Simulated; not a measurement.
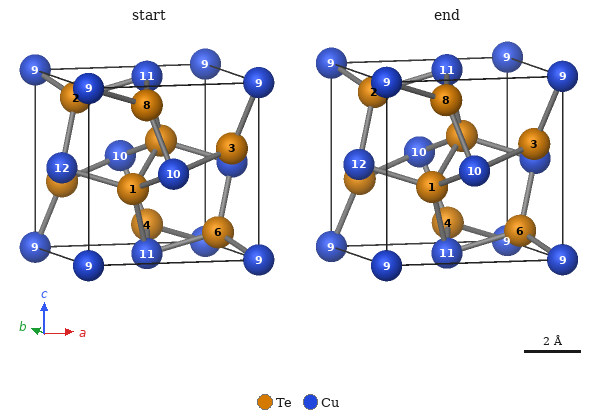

The structure of solid CuTe$_{2}$ (a generated structure, set up in Pa-3) before (left) and after (right) a relaxation, at one scale.

The picture is a ball-and-stick view of the cell of the calculation, seen slightly off an axis.

The start is a swapped structure.

These are results of DFT, PAW plane waves, PBE, not measurements.

Input file:
```yaml
crystal:
  lattice:
    - [6.433893, 0.0, 0.0]
    - [0.0, 6.433893, 0.0]
    - [0.0, 0.0, 6.433893]
  atoms:
    - { symbol: Te, position: [0.38, 0.38, 0.38] }
    - { symbol: Te, position: [0.12, 0.62, 0.88] }
    - { symbol: Te, position: [0.88, 0.12, 0.62] }
    - { symbol: Te, position: [0.62, 0.88, 0.12] }
    - { symbol: Te, position: [0.62, 0.62, 0.62] }
    - { symbol: Te, position: [0.88, 0.38, 0.12] }
    - { symbol: Te, position: [0.12, 0.88, 0.38] }
    - { symbol: Te, position: [0.38, 0.12, 0.88] }
    - { symbol: Cu, position: [0.0, 0.0, 0.0] }
    - { symbol: Cu, position: [0.5, 0.0, 0.5] }
    - { symbol: Cu, position: [0.5, 0.5, 0.0] }
    - { symbol: Cu, position: [0.0, 0.5, 0.5] }
  symmetry: { tolerance: 0.0003 }
kpoints:
  mp_grid: { grid: [5, 5, 5], shift: [0, 0, 0] }
magnetization:
  spin_polarized: false
scf:
  occupations: { method: fermi_dirac }
  lower_state_search: "off"
hamiltonian:
  pseudopotentials: { kind: paw }
  xc: pbe
basis:
  ecutwfc: 420
  fft_grid_basis: typed
relax:
  max_steps: 80
  cell: { p_target: 0.0 }
output:
  forces: true
  stress: true
  eigenvalues: true
  bader: true
  populations: true
  elf: true
  write_potential: true
  volumetric_format: npy
  dos:
    e_range: [-12, 8]
    de: 0.05
    projected: { site_lists: { Cu: [Cu], Te: [Te] } }
checkpoint:
  read: saved_state
```

Run as
```bash
dft run input.yaml --threads 2 --pin off --max-ram 2560MiB --backend cpu --events-out ev --progress --plain --runs-dir out
```

**Summarise the run.**

The energy falls by 66.2 meV per atom in 5 accepted moves (6 points after the start). Largest force component: 0.51 eV/Å at the start, 0.00081 eV/Å at the end. The pressure goes from 8.74 to 0.00 GPa. The SCF was repeated once at an unchanged geometry on a basis and grid sized afresh for the cell, which shifted the energy by 0.6 meV per atom at most. The largest moves relative to the cell, 0.030 Å, are those of 8 atoms (Te1, Te2, Te3, Te4 and others). Te2 goes along [1 1 −1]. Cu stays in place. Cell: a = b = c 6.434 → 6.655 Å (+3.4 %). Volume +10.7 %. Some distances before and after: Te1–Te5 2.675 → 2.827 Å, Te1–Cu10 2.678 → 2.764 Å. The space group stays Pa-3 (No. 205).

Cost: the run behind this (12 atoms in its input) took 4.4 min of wall time on 2 threads of Arm Neoverse N1, with a peak memory of 0.91 GiB. The host was shared, so the time is rough. The program was a development build.
